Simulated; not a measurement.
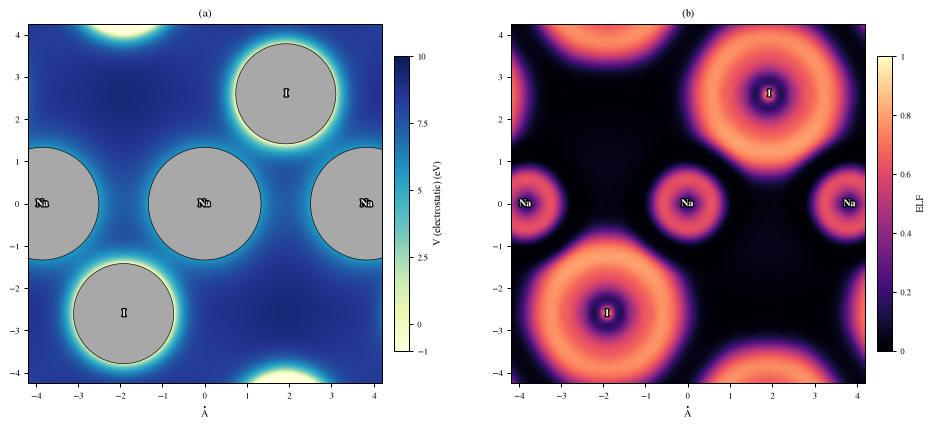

The picture shows: NaI. (a) electrostatic potential (local pseudopotential plus Hartree) felt by an electron; (b) ELF on the (110) plane of the conventional cell. Grey discs cover the atomic cores in the potential map.

Space group P6₃/mmc; started from the NiAs prototype, which need not be the ambient phase.

Theory: DFT, PBE with spin-orbit coupling, plane waves, PAW.

The calculation's input:

```
crystal:
  lattice:
    - [4.5046454201, 0.0, 0.0]
    - [-2.25232271, 3.9011373688, 0.0]
    - [0.0, 0.0, 7.6757022934]
  atoms:
    - { symbol: Na, position: [0.0, 0.0, 0.0] }
    - { symbol: Na, position: [0.0, 0.0, 0.5] }
    - { symbol: I, position: [0.3333333333, 0.6666666667, 0.25] }
    - { symbol: I, position: [0.6666666667, 0.3333333333, 0.75] }
kpoints:
  mp_grid: { grid: [6, 6, 4] }
  band_path:
    path:
      - [0.0, 0.0, 0.0]
      - [0.5, 0.0, 0.0]
      - [0.3333333333, 0.3333333333, 0.0]
      - [0.0, 0.0, 0.5]
      - [0.5, 0.0, 0.5]
      - [0.3333333333, 0.3333333333, 0.5]
    npoints: 1
hamiltonian:
  xc: pbe
scf:
  occupations: { method: fixed }
  n_extra_bands: 10
magnetization:
  noncollinear: true
  spin_orbit: true
output:
  forces: true
  stress: true
  eigenvalues: true
  write_density: true
  write_potential: true
  elf: true
  volumetric_format: npy
```

Run with:

```sh
dft run input.yaml --threads 2 --pin off --max-ram 2211MiB --backend cpu --events-out ev --progress --plain --runs-dir out
```

Below, planes, directions and counts refer to the conventional cell (a = 4.50 Å, b = 4.50 Å, c = 7.68 Å, α = 90.00°, β = 90.00°, γ = 120.00°).

Q: Describe what can be read from this map.

A:
- The plane passes through Na and I nuclei.
- Na–I (3.23 Å): the ELF peaks at about 0.80 in the valence shell of I, 1.3 Å from its nucleus, and falls to about 0 next to Na (a closed-shell, largely ionic contact).
- The features right at Na lie inside the PAW spheres, where the map follows smoothed inner orbitals and isn't to be read closely.
- Outside the cores the potential energy rises away from the atoms and is highest about 2.6 Å from the nearest atoms; its zero is arbitrary.

Time and hardware: the run behind this (4 atoms in its input) took 46 s (wall time) on 2 threads of Intel Xeon at 2.5 GHz (Skylake/Cascade Lake), with a peak memory of 0.74 GiB. The host was shared with other jobs. The program was a development build.
